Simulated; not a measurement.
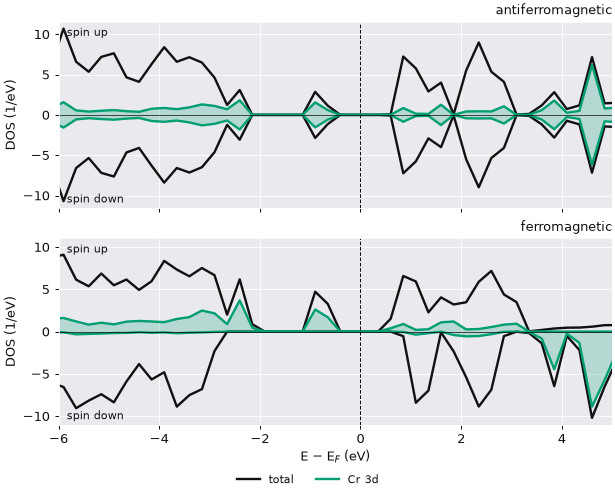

Spin-resolved densities of states of LiVCrO₄, space group Cmcm (No. 63), 14 atoms in the cell, in two magnetic states on the same cell (spin down negative; each from its own Fermi level). Level of theory: DFT with PBE, PAW plane waves, U = 5.47 eV, J = 0.66 eV on Cr d; U = 2.39 eV, J = 0.78 eV on V d, spin-polarised, 4×4×3 k mesh, 420 eV cutoff.

**How does the magnetic order change the electronic structure?**

Antiferromagnetic: net moment 0.0 μB, local moments 8.0 μB in all, gap 1.33 eV; ferromagnetic: net moment 8.0 μB, local moments 8.4 μB in all, gap 1.08 eV.

**Which of these states is lowest in energy?**

The two lowest lie within 2 meV an atom, the antiferromagnetic one lower, which is too close to call at this level.

The structure was built from a prototype or by substitution, so it need not be a known phase. The atoms aren't at rest in this cell (largest force 0.7 eV/Å), so the relaxed material can differ.

Cost: of two timed runs behind this (inputs of 14 atoms), the shorter took 15 s of wall time and the longer 52 s, on 2 threads of Intel Xeon Platinum 8488C (Sapphire Rapids). The hosts were shared, and the program was a development build.
